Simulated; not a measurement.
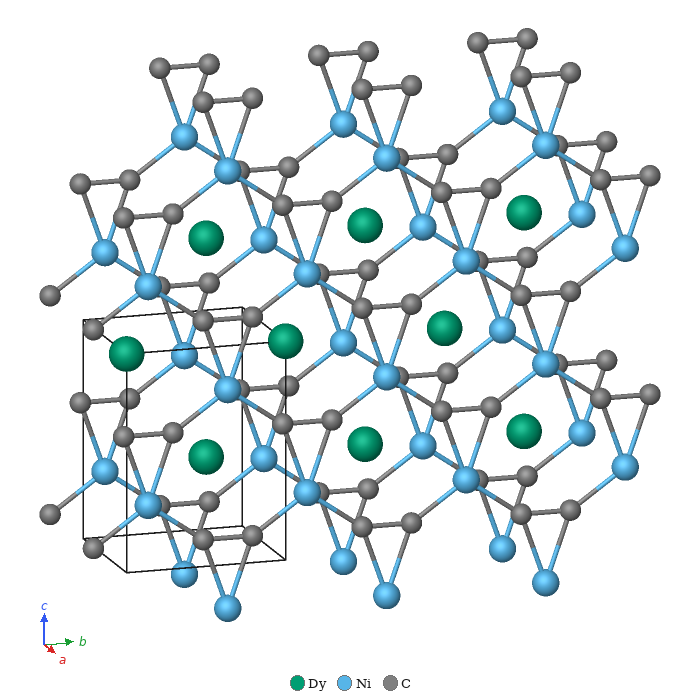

System DyNiC₂ (space group Amm2, No. 38); source of the atomic positions: the input geometry of an electronic-structure calculation (not necessarily at equilibrium).

Bonds are taken as C–C below 1.5 Å and C–Ni below 2.3 Å; Dy is left out of the net, as the electropositive filling of the structure; no other contact counts. Atoms with one bond or none are removed and atoms with two bonds are replaced by edges, until no such atom is left.

Question: What kind of net remains, and which atoms are its nodes?

Answer: A binodal (3,4)-connected, two-periodic (layers) net: C is a 3-connected node; Ni is a 4-connected node, in the ratio 2:1.

Question: How do the layers lie?

Answer: The layers lie parallel to (100).

Question: How many nodes does the smallest cycle have?

Answer: Three.

Question: Give the point symbol of each node (shortest cycle at each angle).

Answer: C: 3·7²; Ni: 3·7³·8².

Timing: the PBEsol cell relaxation behind this (4 atoms in its input) was stopped at its time limit after 5.2 min of wall time on 4 threads (processor not recorded). The program was a development build.
